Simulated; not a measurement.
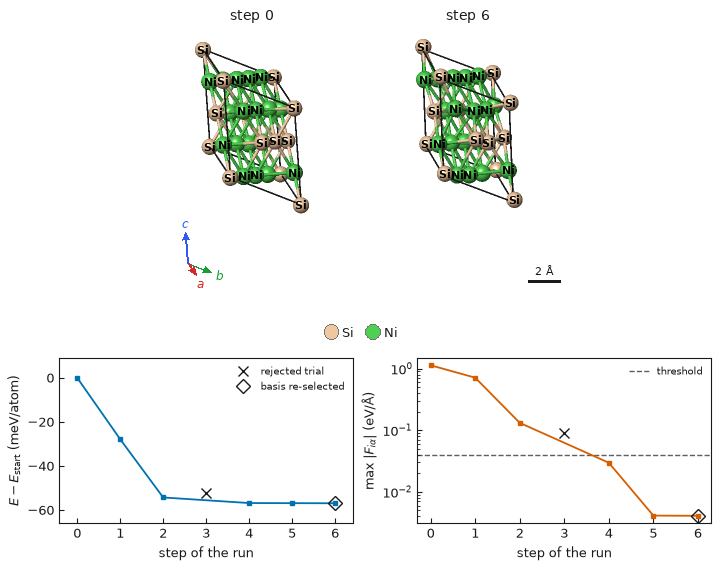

First and last geometry of a relaxation of solid SiNi3 (a generated structure, set up in P1) (coarse preliminary run), with the history of the run. The picture is a ball-and-stick view of the cell of the calculation, seen slightly off an axis.

Case: Ni and Si exchanged on 1 pairs of sites drawn at random in a supercell of the crystal.

All numbers below come from an electronic-structure code, DFT PBE, scalar-relativistic, plane waves, PAW.

The input:
```yaml
crystal:
  lattice:
    - [-3.5062675395, 3.5062675395, 3.5062675395]
    - [3.5062675395, -3.5062675395, 3.5062675395]
    - [3.5062675395, 3.5062675395, -3.5062675395]
  atoms:
    - { symbol: Si, position: [0.9996769849, 0.4939959541, 0.4967627105] }
    - { symbol: Si, position: [0.5006711746, 0.9958705766, 0.497132412] }
    - { symbol: Ni, position: [0.4973772436, 0.4990844206, 0.998404924] }
    - { symbol: Si, position: [0.9993037938, 0.9963074666, 0.9920491323] }
    - { symbol: Ni, position: [0.5062285562, 0.7560570469, 0.7589883974] }
    - { symbol: Ni, position: [0.9976776537, 0.2553667951, 0.7532811061] }
    - { symbol: Ni, position: [0.0096082234, 0.7535037723, 0.2603589933] }
    - { symbol: Ni, position: [0.4960326468, 0.2536258895, 0.2559617737] }
    - { symbol: Ni, position: [0.7490289322, 0.500612482, 0.7528176798] }
    - { symbol: Ni, position: [0.2510592597, 0.9961595454, 0.7453552603] }
    - { symbol: Ni, position: [0.2526519039, 0.5006062876, 0.2459310126] }
    - { symbol: Ni, position: [0.7501139247, 0.9979523574, 0.2505676784] }
    - { symbol: Si, position: [0.7542929117, 0.7494586257, 0.5019542462] }
    - { symbol: Ni, position: [0.2521063556, 0.2526824905, 0.4959531507] }
    - { symbol: Ni, position: [0.24719775, 0.7412978618, 0.9985325716] }
    - { symbol: Ni, position: [0.7541478081, 0.2551619879, 0.0012005786] }
  symmetry: { detect: false }
basis:
  ecutwfc: 420
kpoints:
  mp_grid: { grid: [3, 3, 3], shift: [0.0, 0.0, 0.0] }
hamiltonian:
  xc: pbe
scf:
  occupations: { method: gaussian, width: 0.1 }
  lower_state_search: "off"
output:
  forces: true
  stress: true
  eigenvalues: true
relax:
  adjacent_minimum: "off"
  f_tol: 0.04
  max_steps: 50
  cell: { stress_tol: 0.3 }
```

Launched with:
```bash
dft run input.yaml --threads 4 --pin off --max-ram 9216MiB --backend cpu --events-out ev --progress --plain --runs-dir out
```

### What do the curves and the structures tell?

It converged. The energy falls by 56.9 meV per atom in 4 accepted moves (6 points after the start). The largest force component goes from 1.1 to 0.0041 eV/Å. Pressure: 2.01 GPa at the start and 0.02 GPa at the end. The line search rejected the trial step at point 3 of the run, counted from 0. At 1 point the geometry stayed and the basis and grid were re-selected for the new cell (energy shift of less than 0.05 meV per atom at most each time). The largest moves relative to the cell, 0.23 Å, are those of Si2 and Si13. Si2 goes along [−1 2 1]. By element the largest moves are Si 0.23 Å, Ni 0.22 Å. The drawn cell changes as follows: a = b 6.073 → 6.128 Å (+0.9 %), c 6.073 → 6.074 Å (0.0 %), α 109.5° → 107.6°, β 109.5° → 107.6°, γ 109.5° → 113.7°; the volume changes by +1.1 %. Among the contacts that change: Si4–Si13 2.430 → 2.909 Å, Si1–Si13 2.484 → 2.771 Å, Ni6–Ni9 2.449 → 2.643 Å, Ni5–Ni10 2.457 → 2.643 Å. The space group (tolerance 0.01 Å) goes from P1 (No. 1) to Fmm2 (No. 42).

Limits of the set-up: an element that often carries a moment was run without spin polarisation.

Cost: the PBE cell relaxation behind this (16 atoms in its input) took 1.9 min of wall time on 4 threads of Arm Neoverse V1, with a peak memory of 0.94 GiB. The host was shared with other jobs. The program was a development build.
